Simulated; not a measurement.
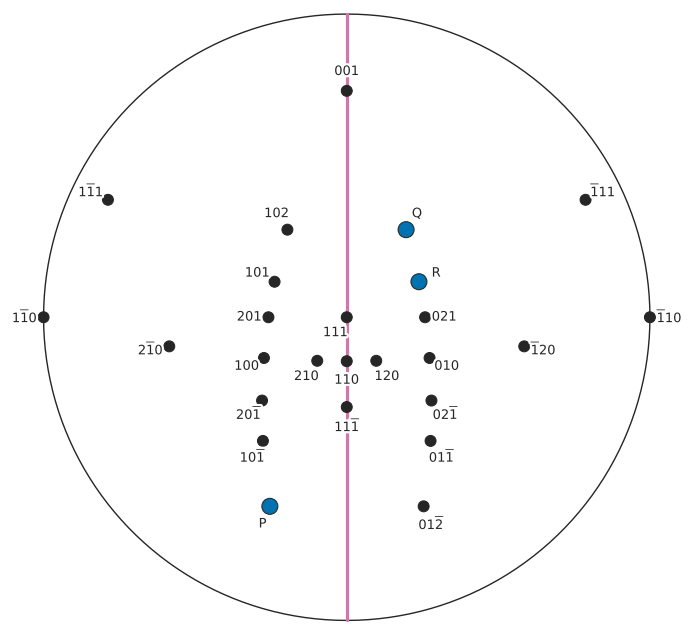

Stereographic projection of plane normals (upper hemisphere) centred on (1 1 1). Crystal: Pd, the input geometry of an electronic-structure calculation (not necessarily at equilibrium); the starting structure was generated, so it need not be a known form of this composition. Geometry calculated from the standardised cell; symmetry tolerance 0.002 Å.

a = 2.822 Å, b = 2.822 Å, c = 4.764 Å, α = 90.00°, β = 90.00°, γ = 120.00°.

Q: Index the poles marked P, Q, R.

A: P is (1 0 −2), in four indices (1 0 −1 −2), 67.9° from the centre; Q is (0 1 2), in four indices (0 1 −1 2), 38.5° from the centre; R is (0 1 1), in four indices (0 1 −1 1), 29.7° from the centre.

Q: Which zone does the coloured great circle trace?

A: The zone [1 −1 0]: its poles satisfy h − k = 0.

Q: What is the angle between the normals of (−1 1 0) and (0 0 1), and what are their d_hkl = 1/|g|?

A: 90.0°; d = 2.444 Å and 4.764 Å.

Time and hardware: the calculation behind this (2 atoms in its input) took 13 s of wall time on 2 threads of Arm Neoverse V1. The host was shared with other jobs. The program was a development build.
